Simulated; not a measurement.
## Band-structure calculation of KI

The run: band-structure calculation of KI (P4/mmm, 2 atoms in the cell). Method and program: DFT, PBE, plane waves, PAW, no spin polarisation.

The structure was built on a prototype by a generator. The geometry comes from this level: r2SCAN (a point of a series of strains). It belongs to a series of runs on one base structure; here: epitaxial_xy strain -6.0%. Figures and captions count atoms from 1; the log counts them from 0 in places.

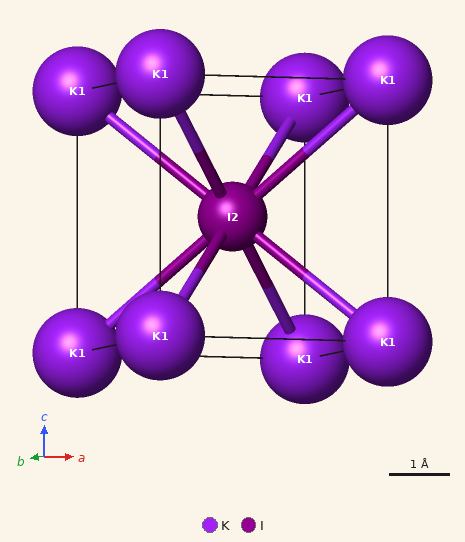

Figure 1. The structure as given in the input (ball-and-stick view of the cell of the calculation, seen at an oblique angle; atoms are numbered from 1 in the order of the input).

Input file
```yaml
crystal:
  lattice:
    - [4.0339128391, 0.0, 0.0]
    - [0.0, 4.0339128391, 0.0]
    - [0.0, 0.0, 4.3744864235]
  atoms:
    - { symbol: K, position: [0.0, 0.0, 0.0] }
    - { symbol: I, position: [0.5, 0.5, 0.5] }
kpoints:
  mp_grid: { grid: [6, 6, 6] }
  band_path:
    path:
      - [0.0, 0.0, 0.0]
      - [0.0, 0.5, 0.0]
      - [0.5, 0.5, 0.0]
      - [0.5, 0.5, 0.5]
      - [0.0, 0.5, 0.5]
    npoints: 1
hamiltonian:
  xc: pbe
scf:
  occupations: { method: fermi_dirac, width: 0.02 }
  n_extra_bands: 4
output:
  forces: true
  stress: true
  eigenvalues: true
  write_density: true
  write_potential: true
  elf: true
  volumetric_format: npy
```

Command:
```bash
dft run input.yaml --threads 4 --pin off --max-ram 3686MiB --backend cpu --events-out ev --progress --plain --runs-dir out
```

Output
```
scf.n_extra_bands = 4 over 13 filled bands (N_el = 26.0): the run solves 17 bands
Engine: dft, aarch64-unknown-linux-gnu
Pseudopotentials: kind: paw
Pseudopotential: K, paw, valence charge 9, recommended cutoff 420 eV (normal), K.paw
Pseudopotential: I, paw, valence charge 17, recommended cutoff 420 eV (normal), I.paw
Functional definition: PBE
  parameter kappa = 0.804
  parameter beta = 0.06672455060314922
  exchange = pbe_x(kappa = kappa, mu = beta*pi^2/3)
  correlation = pbe_c(beta = beta)
Crystal: 2 atoms, lattice volume = 71.184 Å³
Basis set: ecut = 420 eV, 1375 PW (Γ), exchange–correlation on 54×54×60 points (8 copies of the dense FFT grid, shifted against one another)
Bands: 17, of which v1, the nominal top of the filled ones, is band 13 counted from 1 (12 counted from 0)
Symmetry: 16 space group operations
Space group: P4/mmm (ITA 123), of the structure as read, at distance tolerance 4.1e-5 Å
k-points: 40 of 216
Non-local potential: K, projectors of the file, l = 0: 3, l = 1: 2, l = 2: 2
Non-local potential: I, projectors of the file, l = 0: 2, l = 1: 2, l = 2: 2, l = 3: 2
PAW form: soft (Blöchl's): semilocal exchange-correlation on the pseudo side does not see the compensation charge
PAW one-centre angular grid: K, 110 points (default); XC on 64 Gauss nodes
PAW one-centre angular grid: I, 590 points (default); XC on 64 Gauss nodes
Initial density: superposition of atomic densities (neutral atoms: chi_scale 0, normalization atom), corrected by the library's trained network
Initial wavefunctions: pseudopotential atomic-orbital guess
Functional: x = pbe(κ = 0.804, μ = 0.2195149727645171), c = pbe(β = 0.06672455060314922)
SCF iter   1: F=—  HF=-9053.453415 eV  |F-HF|=—  |Δ(HF+E_count)|=         —  Δρ=5.21e-4  dr2=1.91e-4  ethr=1.77e-3  ⟨swp⟩=7.8  Hψ=4088  notcnv=0
preconditioner: auto → Resta (q_TF=auto, 2.307 Å⁻¹)  ε∞=2.4  [insulator: Δε(μ)=3.269 eV  Ē_g=13.875 eV  σ=0.020 eV  W_gap=1.00  n_scr=18 (ndim 8)  ℏωp=16.5 eV  f_vac=0.032  D(μ)=0.00/eV (n_scr^D=0)  ε∞_Penn≈2.4]
SCF iter   2: F=—  HF=-9053.452720 eV  |F-HF|=—  |Δ(HF+E_count)|=   6.95e-4  Δρ=4.22e-4  dr2=2.50e-4  ethr=7.33e-7  ⟨swp⟩=3.1  Hψ=1874  notcnv=0
SCF iter   3: F=—  HF=-9053.452722 eV  |F-HF|=—  |Δ(HF+E_count)|=   1.67e-6  Δρ=2.19e-4  dr2=5.75e-5  ethr=7.33e-7  ⟨swp⟩=2.1  Hψ=863  notcnv=0
SCF iter   4: F=—  HF=-9053.452742 eV  |F-HF|=—  |Δ(HF+E_count)|=   2.05e-5  Δρ=7.95e-5  dr2=6.64e-6  ethr=2.21e-7  ⟨swp⟩=3.0  Hψ=1326  notcnv=0
SCF iter   5: F=—  HF=-9053.452739 eV  |F-HF|=—  |Δ(HF+E_count)|=   2.73e-6  Δρ=1.68e-5  dr2=2.46e-7  ethr=2.56e-8  ⟨swp⟩=2.0  Hψ=1200  notcnv=0
SCF iter   6: F=-9053.452739 eV  HF=-9053.452739 eV  |F-HF|=5.83e-8  |Δ(HF+E_count)|=   8.15e-8  Δρ=5.90e-6  dr2=3.94e-8  ethr=3.85e-10  ⟨swp⟩=10.7  Hψ=4994  notcnv=0
SCF 1 converged in 6 iterations: F = -9053.452739 eV  dr2 = 3.94e-8
  greatest PAW one-centre occupation: 0.999 electrons in one spin orbital (limit 2), on the I atom at site 1 (counted from 0), in its partial waves of l = 2
NSCF: frozen V_eff on 5 k-points
SCF converged after 6 iterations
Free energy (F): -9053.452739 eV
Harris-Foulkes:  -9053.452739 eV  (|F-HF|=5.83e-8)
Internal energy: -9053.452739 eV  (E = F + TS)
E sigma→0 (E₀):  -9053.452739 eV
Fermi energy:    6.788469 eV
--- Per-component energies (eV) ---
  E_band       = -470.834653
  E_kinetic    = 444.293833
  E_local      = -2519.982920  (includes V_loc(G=0)·N_el)
  E_nonlocal   = -77.444321
  E_hartree    = 1211.939135
  E_xc         = -264.140556
  E_vxc        = -294.727977  (∫ρ·V_xc dr)
  E_paw        = -5598.896867  (= ΣΔE_a)
  E_vpaw       = -446.840596  (= ΣTr[D̂ρ^β])
  E_aug_tail   = -0.000013  (compensation charges beyond the density's cutoff)
  E_ewald      = -2249.221030
  E_smearing   = -0.000000  (= −TS)
  E_closure    = -0.000000  (closes the sum)
  Σ components = -9053.452739   (vs F -9053.452739, Δ=0.00e0)
--- Forces (eV/Å), atoms counted from 1 ---
  atom   1  K     -0.00000000     0.00000000     0.00000000
  atom   2  I      0.00000000     0.00000000     0.00000000
  max |Σ_I F_I| component: 4.34e-29 eV/Å
--- Stress (GPa, compression-positive) ---
        3.439576       0.000000       0.000000
        0.000000       3.439576       0.000000
        0.000000       0.000000       0.612089
  P = ⅓ Tr σ = 2.4971 GPa (24.971 kbar)
--- Band table (eV; the first three rows and the last of 40) ---
  k-point 0: bands = ["-38.4463", "-38.4423", "-38.4423", "-38.4250", "-38.4243", "-24.3896", "-7.8489", "-7.8377", "-7.8377", "-6.5146", "4.1415", "4.7511", "4.7511", "8.4186", "9.4584", "9.6646", "13.2523"]
  k-point 1: bands = ["-38.4462", "-38.4423", "-38.4423", "-38.4250", "-38.4242", "-24.3886", "-7.9190", "-7.8350", "-7.8350", "-6.4071", "3.5309", "4.7496", "4.7496", "9.2256", "9.8507", "9.9107", "13.2874"]
  k-point 2: bands = ["-38.4460", "-38.4424", "-38.4424", "-38.4250", "-38.4243", "-24.3865", "-8.0385", "-7.8294", "-7.8294", "-6.2072", "2.6487", "4.7458", "4.7458", "10.2359", "10.3848", "11.3842", "12.8670"]
  k-point 39: bands = ["-38.4453", "-38.4427", "-38.4427", "-38.4255", "-38.4223", "-24.3656", "-7.9649", "-7.9649", "-7.8798", "-5.7941", "2.8891", "2.8891", "3.1156", "10.5078", "10.7087", "10.7087", "13.7187"]
```

File bands.tsv
```
# k_distance	band_0	band_1	band_2	band_3	band_4	band_5	band_6	band_7	band_8	band_9	band_10	band_11	band_12	band_13	band_14	band_15	band_16
# fermi_ev = 6.788469
# lock_threshold_ev = 1e-6
# [0, 0, 0] at k_distance = 0.000000
# [0, 0.5, 0] at k_distance = 0.778795
# [0.5, 0.5, 0] at k_distance = 1.557591
# [0.5, 0.5, 0.5] at k_distance = 2.275753
# [0, 0.5, 0.5] at k_distance = 3.054549
# levels_relative_to = fermi_ev
# free_energy_ev = -9053.452739
# largest_residual_norms_ev = 5.861e-4 5.384e-4 5.266e-4 4.343e-4 4.616e-4 1.261e-3 5.214e-4 5.940e-4 8.551e-4 7.203e-4 6.776e-4 1.012e-3 9.319e-4 3.829e-4 1.149e-3 1.628e-3 1.465e-3
0.000000	-45.234759	-45.230791	-45.230791	-45.213466	-45.212722	-31.178069	-14.637374	-14.626199	-14.626199	-13.303119	-2.646938	-2.037327	-2.037327	1.630121	2.669981	2.876094	6.463843
0.778795	-45.234440	-45.231071	-45.230779	-45.213717	-45.211735	-31.167483	-14.918333	-14.612382	-14.606128	-12.807561	-4.558383	-2.560144	-1.907579	3.818597	4.184450	5.244678	5.861647
1.557591	-45.234109	-45.231049	-45.231049	-45.213995	-45.210786	-31.157443	-14.774951	-14.774951	-14.594926	-12.736340	-3.827346	-3.827346	-2.113427	2.066756	3.465718	4.440578	4.440578
2.275753	-45.233732	-45.231121	-45.231121	-45.213994	-45.210778	-31.154063	-14.753357	-14.753357	-14.668240	-12.582615	-3.899364	-3.899364	-3.672879	3.719313	3.920193	3.920193	6.930274
3.054549	-45.234067	-45.231134	-45.230857	-45.213704	-45.211737	-31.163717	-14.790110	-14.703501	-14.599323	-12.871188	-3.984370	-3.704921	-1.645347	1.909827	4.093323	5.081365	5.229741
```

File rho_z.tsv
```
# z_ang	rho[e/angstrom^3]
# format = dft-planar-average/11
# lattice	4.033912839	0.000000000	0.000000000
# lattice	0.000000000	4.033912839	0.000000000
# lattice	0.000000000	0.000000000	4.374486423
# sites	2
# site	19	0.000000000	0.000000000	0.000000000
# site	53	2.016956420	2.016956420	2.187243212
0.000000	4.404313e-1
0.145816	4.244842e-1
0.291632	3.759228e-1
0.437449	3.014331e-1
0.583265	2.210234e-1
0.729081	1.581271e-1
0.874897	1.242521e-1
1.020713	1.189430e-1
1.166530	1.358934e-1
1.312346	1.697035e-1
1.458162	2.185044e-1
1.603978	3.151084e-1
1.749795	5.021405e-1
1.895611	7.430389e-1
2.041427	9.414419e-1
2.187243	1.017112e0
2.333059	9.414419e-1
2.478876	7.430389e-1
2.624692	5.021405e-1
2.770508	3.151084e-1
2.916324	2.185044e-1
3.062140	1.697035e-1
3.207957	1.358934e-1
3.353773	1.189430e-1
3.499589	1.242521e-1
3.645405	1.581271e-1
3.791222	2.210234e-1
3.937038	3.014331e-1
4.082854	3.759228e-1
4.228670	4.244842e-1
```

File v_z.tsv
```
# z_ang	v_es[eV]	v_tot[eV]
# format = dft-planar-average/11
# xc	pbe
# density_cutoff_ev	1680
# datasets	K=:simpson_from_first_knot:soft	I=:simpson_from_first_knot:soft
# lattice	4.033912839	0.000000000	0.000000000
# lattice	0.000000000	4.033912839	0.000000000
# lattice	0.000000000	0.000000000	4.374486423
# sites	2
# site	19	0.000000000	0.000000000	0.000000000
# site	53	2.016956420	2.016956420	2.187243212
0.000000	1.398014e0	-6.927754e0
0.145816	1.627905e0	-6.499386e0
0.291632	2.300164e0	-5.619391e0
0.437449	3.348147e0	-4.416343e0
0.583265	4.611395e0	-2.946536e0
0.729081	5.818188e0	-1.557215e0
0.874897	6.667685e0	-6.047691e-1
1.020713	6.980677e0	-3.486071e-1
1.166530	6.713552e0	-8.286192e-1
1.312346	6.010806e0	-1.871756e0
1.458162	5.247213e0	-3.046683e0
1.603978	4.768609e0	-3.983454e0
1.749795	4.692780e0	-4.497231e0
1.895611	4.925796e0	-4.623942e0
2.041427	5.237273e0	-4.511574e0
2.187243	5.377785e0	-4.436050e0
2.333059	5.237273e0	-4.511574e0
2.478876	4.925796e0	-4.623942e0
2.624692	4.692780e0	-4.497231e0
2.770508	4.768609e0	-3.983454e0
2.916324	5.247213e0	-3.046683e0
3.062140	6.010806e0	-1.871756e0
3.207957	6.713552e0	-8.286192e-1
3.353773	6.980677e0	-3.486071e-1
3.499589	6.667685e0	-6.047691e-1
3.645405	5.818188e0	-1.557215e0
3.791222	4.611395e0	-2.946536e0
3.937038	3.348147e0	-4.416343e0
4.082854	2.300164e0	-5.619391e0
4.228670	1.627905e0	-6.499386e0
```

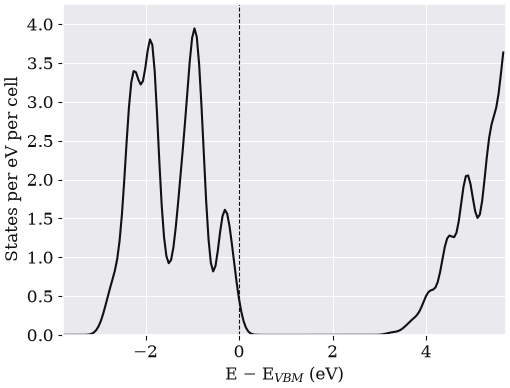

Figure 2. Density of states (the curve is built from the levels of the k mesh with Gaussians 0.3 eV wide, which also blur the band edges), with energies from the valence-band top. There is a gap of 3.28 eV on the k-point mesh. Small ripples come from the finite k-point mesh.

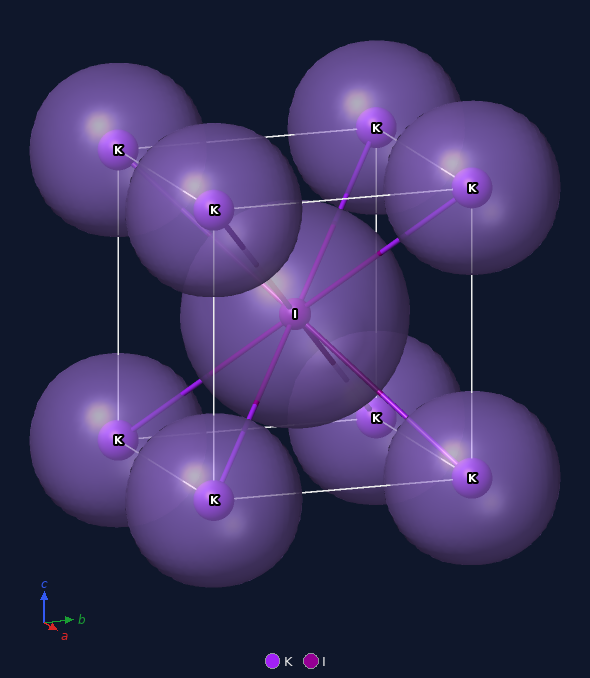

Figure 3. Isosurface of the valence electron density at 0.1 e/Å³ (purple), seen slightly off an axis. Sticks mark near contacts. The outline is the cell set on symmetry axes. At this value the density breaks into separate islands; it holds about 90 % of the electrons treated as valence (semicore included). It is pinched off along the K–I (3.59 Å) contacts. On the grid the lowest density along these lines, outside the cores, is 0.06 e/Å³ (K–I, 3.59 Å). The plotted fields are those of the smooth pseudo-waves, so they aren't physical inside the PAW spheres.

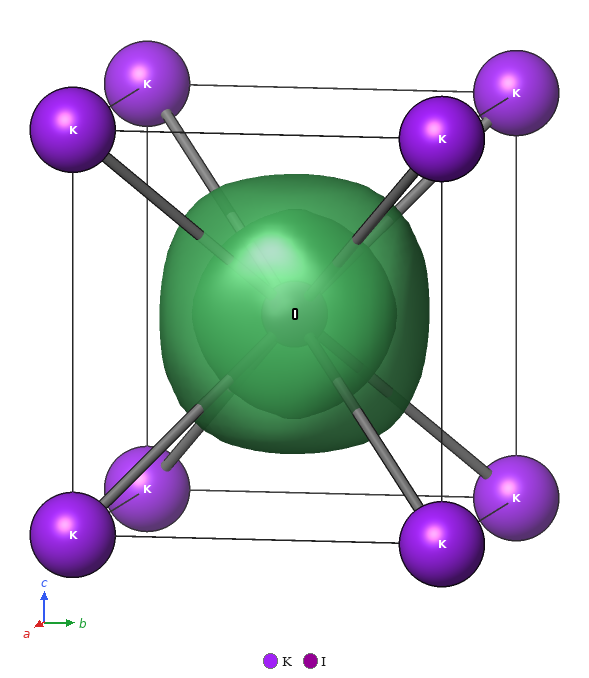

Figure 4. Isosurface of the ELF at 0.7 (green), seen slightly off an axis. Core shells and regions of very low density are left out. Sticks mark near contacts. The outline is the cell set on symmetry axes.

Results in brief

```csv
quantity,value
outcome,converged
space group (tolerance 0.01 Å),P4/mmm (123)
electrons treated,26
free energy,−9053.4527 eV
Fermi energy,6.788 eV
gap on the k-point mesh,3.28 eV
pressure,2.50 GPa
largest force (length of the vector),under 0.001 eV/Å
hardware,"4 threads of an Arm (aarch64) CPU, shared host"
wall time,2.4 s (CPU time 7.6 s)
peak memory,0.42 GiB
```

Spin-orbit coupling is left out, which matters for I.
